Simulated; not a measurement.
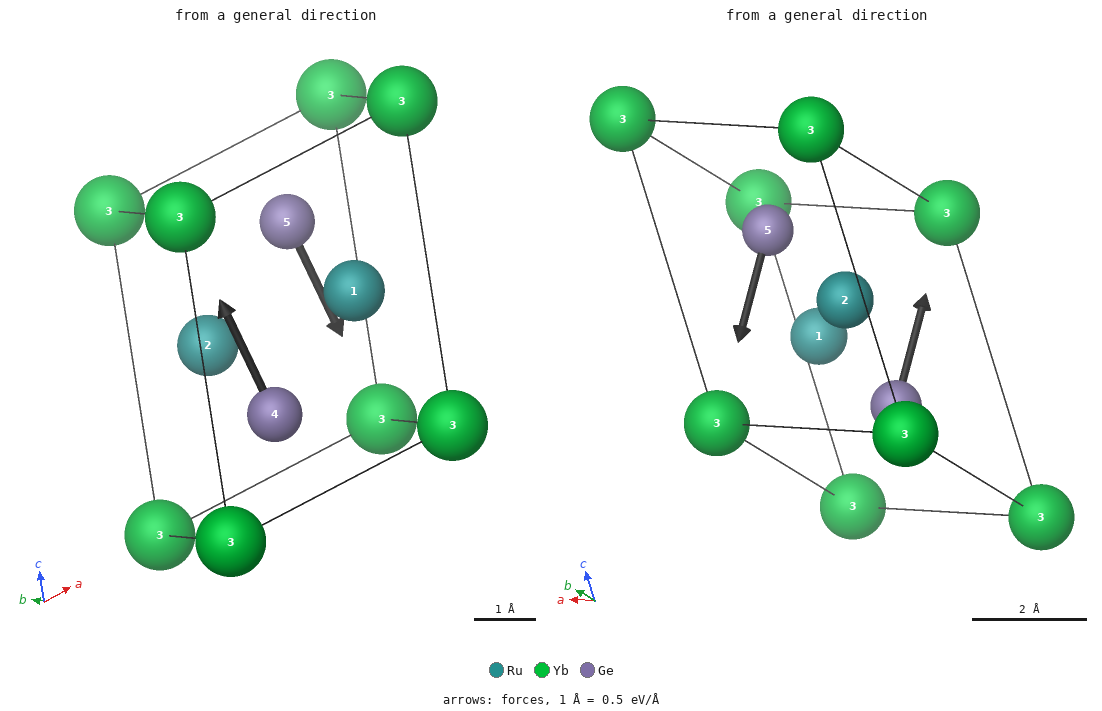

This spheres-only model is shown from two general directions. The simulation cell is drawn as a box. The arrows are the computed forces on the atoms.

System: YbGe$_{2}$Ru$_{2}$. Level of theory and settings: DFT, PAW plane waves, PBE, plane-wave cutoff 420 eV, Brillouin-zone sampling on a 6×6×6 mesh, Fermi-Dirac smearing of 0.09 eV, no spin polarisation (a spin-restricted run, not always the ground state).

**Are the forces small enough to call this converged?**

No. The atoms still feel forces of up to about 0.85 eV/Å, far above a usual threshold of 0.01 to 0.03 eV/Å.

**Which atom carries the strongest force?**

Ge4 and Ge5, about 0.85 eV/Å.

What is drawn is a generated cell, made by putting these elements into a known structure type (the compound may or may not exist in this form); it hasn't been relaxed. The program was used for an electronic-structure calculation on it.

Time and hardware: the run behind this (5 atoms in its input) needed 39 s of wall time on one thread (processor not recorded). The program was a development build.
